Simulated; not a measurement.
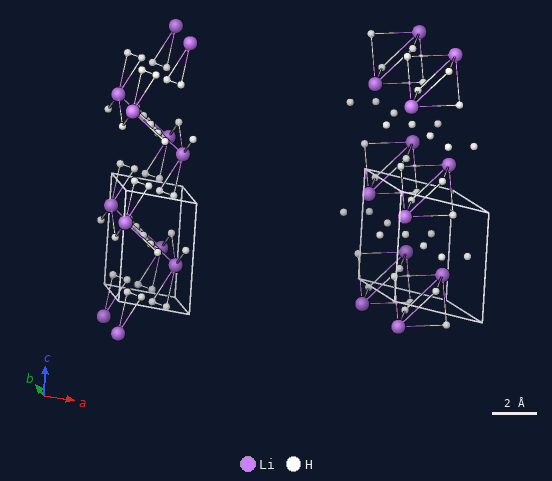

Two geometries of a crystal of Li2H7 (a generated structure, set up in C2/m) (coarse preliminary run), drawn at one scale. One is the start of a relaxation, the other its converged end. A ball-and-stick model of the cell of the calculation, repeated 1 × 2 × 2 with one cell outlined, seen slightly off an axis.

Level of theory: DFT PBE, scalar-relativistic, plane waves, PAW. Settings: plane-wave cutoff 420 eV; k-point mesh 6 × 6 × 4; occupations gaussian; smearing width 0.1 eV; no spin polarisation; cell and atoms relaxed; force threshold 0.04 eV/Å; at most 70 steps.

**Which geometry has the lower energy?**

The left one is the relaxed one. Over 19 accepted moves (21 points after the start) the energy falls by 6.238 eV per cell of the calculation. The largest force component goes from 0.21 to 0.011 eV/Å. The pressure goes from −12.12 to −0.03 GPa. The line search rejected the trial step at point 19 of the run, counted from 0. The SCF was repeated once at an unchanged geometry on a basis and grid sized afresh for the cell, which shifted the energy by 0.2 meV per cell of the calculation at most. The largest moves relative to the cell, 0.77 Å, are those of H atoms. By element the largest moves are H 0.77 Å, Li 0.40 Å. Cell: a = b 4.167 → 3.335 Å (−20.0 %), c 5.514 → 5.549 Å (+0.6 %), α 97.8° → 99.1°, β 97.8° → 99.1°, γ 120.9° → 96.4°. Volume −24.6 %. Near-neighbour distances that change, for instance: H–H 2.436 → 0.830 Å, H–Li 2.403 → 3.117 Å, H–Li 2.523 → 1.930 Å, Li–Li 2.842 → 2.277 Å. New near contacts form: H–Li (2.52 → 1.93 Å). The space group stays C2/m (No. 12). The run took 74 s on 1 thread of Intel(R) Xeon(R) Processor @ 2.70GHz, on a shared host, peak memory 0.38 GiB.
